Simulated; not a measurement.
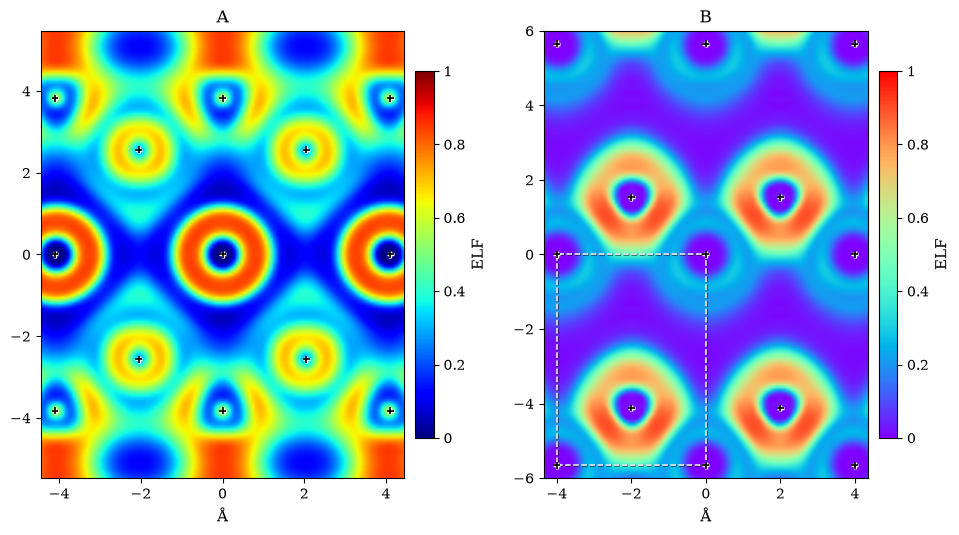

The ELF of 2 systems, each on a plane through atoms (crosses mark nuclei in the plane).

Method: DFT PBEsol, scalar-relativistic, plane waves, PAW.

System 1: LaSi2Ir2, the (100) plane of the calculation cell. Space group I4/mmm; a generated structure, not necessarily the stable one; computed without spin polarisation.

```cif
data_structure
_symmetry_space_group_name_H-M 'P 1'
_symmetry_Int_Tables_number 1
_cell_length_a 8.1998
_cell_length_b 8.1998
_cell_length_c 10.2495
_cell_angle_alpha 90.000
_cell_angle_beta 90.000
_cell_angle_gamma 90.000
_cell_volume 689.15
loop_
_atom_site_label
_atom_site_type_symbol
_atom_site_fract_x
_atom_site_fract_y
_atom_site_fract_z
_atom_site_occupancy
La1 La 0.00000 0.00000 0.00000 1
Si1 Si 0.00000 0.00000 0.37332 1
Si2 Si 0.25000 0.25000 0.12668 1
Ir1 Ir 0.00000 0.25000 0.25000 1
Ir2 Ir 0.25000 0.00000 0.25000 1
La2 La 0.25000 0.25000 0.50000 1
Si3 Si 0.25000 0.25000 0.87332 1
Si4 Si 0.00000 0.00000 0.62668 1
Ir3 Ir 0.25000 0.00000 0.75000 1
Ir4 Ir 0.00000 0.25000 0.75000 1
La3 La 0.00000 0.50000 0.00000 1
Si5 Si 0.00000 0.50000 0.37332 1
Si6 Si 0.25000 0.75000 0.12668 1
Ir5 Ir 0.00000 0.75000 0.25000 1
Ir6 Ir 0.25000 0.50000 0.25000 1
La4 La 0.25000 0.75000 0.50000 1
Si7 Si 0.25000 0.75000 0.87332 1
Si8 Si 0.00000 0.50000 0.62668 1
Ir7 Ir 0.25000 0.50000 0.75000 1
Ir8 Ir 0.00000 0.75000 0.75000 1
La5 La 0.50000 0.00000 0.00000 1
Si9 Si 0.50000 0.00000 0.37332 1
Si10 Si 0.75000 0.25000 0.12668 1
Ir9 Ir 0.50000 0.25000 0.25000 1
Ir10 Ir 0.75000 0.00000 0.25000 1
La6 La 0.75000 0.25000 0.50000 1
Si11 Si 0.75000 0.25000 0.87332 1
Si12 Si 0.50000 0.00000 0.62668 1
Ir11 Ir 0.75000 0.00000 0.75000 1
Ir12 Ir 0.50000 0.25000 0.75000 1
La7 La 0.50000 0.50000 0.00000 1
Si13 Si 0.50000 0.50000 0.37332 1
Si14 Si 0.75000 0.75000 0.12668 1
Ir13 Ir 0.50000 0.75000 0.25000 1
Ir14 Ir 0.75000 0.50000 0.25000 1
La8 La 0.75000 0.75000 0.50000 1
Si15 Si 0.75000 0.75000 0.87332 1
Si16 Si 0.50000 0.50000 0.62668 1
Ir15 Ir 0.75000 0.50000 0.75000 1
Ir16 Ir 0.50000 0.75000 0.75000 1
```

System 2: InGaP2, the (010) plane of the conventional cell. Space group P-4m2; a generated structure, not necessarily the stable one.

```yaml
crystal:
  lattice:
    - [3.99727, 0.00000, 0.00000]
    - [0.00000, 3.99727, 0.00000]
    - [0.00000, 0.00000, 5.65300]
  atoms:
    - { symbol: Ga, position: [0.00000, 0.00000, 0.00000] }
    - { symbol: P, position: [0.50000, 0.00000, 0.22877] }
    - { symbol: In, position: [0.50000, 0.50000, 0.50000] }
    - { symbol: P, position: [0.00000, 0.50000, 0.77123] }
```

**Which map belongs to which system?**

Panel A is system 1, LaSi2Ir2: the plane holds La, Si and Ir. Si–Ir (2.41 Å): the ELF peaks at about 0.65 in the valence shell of Si, 0.9 Å from its nucleus, and is about 0.45 at the midpoint. Panel B is system 2, InGaP2: the plane holds In and P. In–P (2.52 Å): the ELF peaks at about 0.90 in the valence shell of P, 0.9 Å from its nucleus, and is about 0.55 at the midpoint.

Wall time of the runs: PBEsol relaxation (4 atoms), 17 s on 4 threads of Intel Xeon Platinum 8259CL (Skylake/Cascade Lake); PBEsol cell relaxation (40 atoms), 2.8 min on 8 threads of Intel Xeon 6975P-C (Granite Rapids). Launch command of the longer: `dft run input.yaml --threads 8 --pin off --max-ram 16384MiB --backend cpu --events-out ev --progress --plain --runs-dir out`. Each time covers all that its run computed. The hosts were shared, and the program was a development build.
